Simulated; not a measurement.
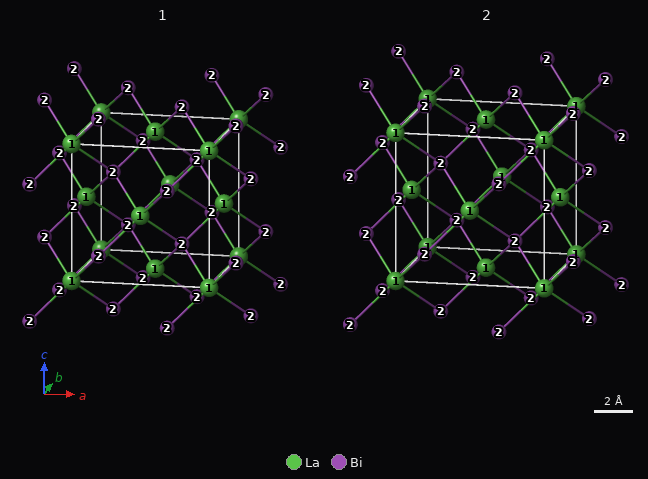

Two geometries of solid LaBi (built on the zincblende type), drawn at one scale. One is the start of a relaxation, the other its converged end. A ball-and-stick model of the conventional cell (4 times the calculation's cell), seen slightly off an axis. Lengths and directions refer to the drawn axes.

Computed with DFT, PBE, plane waves, PAW. Set-up: plane-wave cutoff 420 eV; k-point mesh 6 × 6 × 6; occupations fermi dirac; smearing width 0.02 eV; no spin polarisation; cell and atoms relaxed; force threshold 0.005 eV/Å.

> Which of the two is the end point?

Structure 1 is the relaxed one. The atoms keep their places relative to the cell (all moves are under 0.005 Å). Cell: a = b = c 8.007 → 7.408 Å (−7.5 %). Volume −20.8 %. Among the contacts that change: La1–Bi2 3.467 → 3.208 Å. The space group stays F-43m (No. 216). The energy falls by 215 meV per atom in 4 accepted moves (5 points after the start). All forces vanish by symmetry, so only the cell relaxes. Pressure: −4.21 GPa at the start and −0.01 GPa at the end. The SCF was repeated once at an unchanged geometry on a basis and grid sized afresh for the cell, which shifted the energy by 0.7 meV per atom at most. Cost: 13 s on 2 threads of Arm Neoverse V1, with other jobs on the host, peak memory 0.38 GiB.
